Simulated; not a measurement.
SnSe2 (space group R-3m, No. 166). Coordinates: coordinates from a relaxation with DFT, PBEsol, plane waves, PAW; the starting structure was generated, so it need not be a known form of this composition.

```cif
data_structure
_symmetry_space_group_name_H-M 'R-3m:H'
_symmetry_Int_Tables_number 166
_cell_length_a 3.8167
_cell_length_b 3.8167
_cell_length_c 19.2077
_cell_angle_alpha 90.000
_cell_angle_beta 90.000
_cell_angle_gamma 120.000
_cell_volume 242.31
loop_
_atom_site_label
_atom_site_type_symbol
_atom_site_symmetry_multiplicity
_atom_site_Wyckoff_symbol
_atom_site_fract_x
_atom_site_fract_y
_atom_site_fract_z
_atom_site_occupancy
Sn1 Sn 3 a 0.00000 0.00000 0.00000 1
Se1 Se 6 c 0.00000 0.00000 0.25101 1
```

Describe the stacking along c, with columns A (0, 0), B (1/3, 2/3), C (2/3, 1/3) of the hexagonal mesh.

Sn(A) – Se(C) – Se(A) – Sn(C) – Se(B) – Se(C) – Sn(B) – Se(A) – Se(B) (nine layers in 19.21 Å).

Se layers alone: CABCAB, the cubic close-packed type.

Sn: three octahedral sites (per hexagonal cell). Three of the six gaps between Se layers are empty, 3.24 Å wide.

Polytype symbol 3R, the symbol of a layered MX2 polytype (number of slabs in the repeat and lattice).

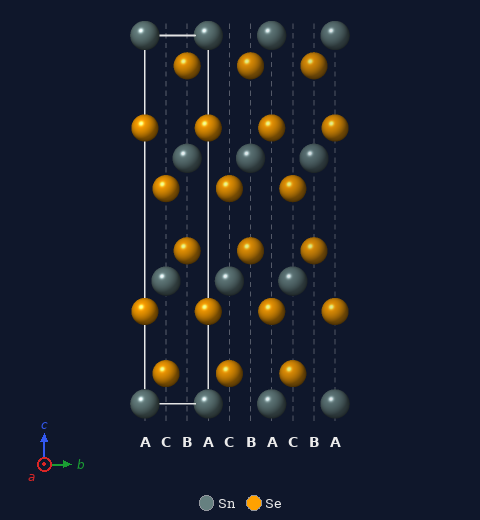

The picture looks along a close-packed row of the hexagonal mesh; c points upwards. The dashed lines mark the three columns A (0, 0), B (1/3, 2/3) and C (2/3, 1/3). The sequence starts with the first layer at or above the cell's origin.

The PBEsol relaxation behind this (3 atoms in its input) took 10 s (wall time) on 2 threads of AMD EPYC 7R13 (Zen 3), with a peak memory of 0.63 GiB. The command was `dft run input.yaml --threads 2 --pin off --max-ram 20275MiB --backend cpu --events-out ev --progress --plain --runs-dir out`. The host was shared with other jobs. The program was a development build.
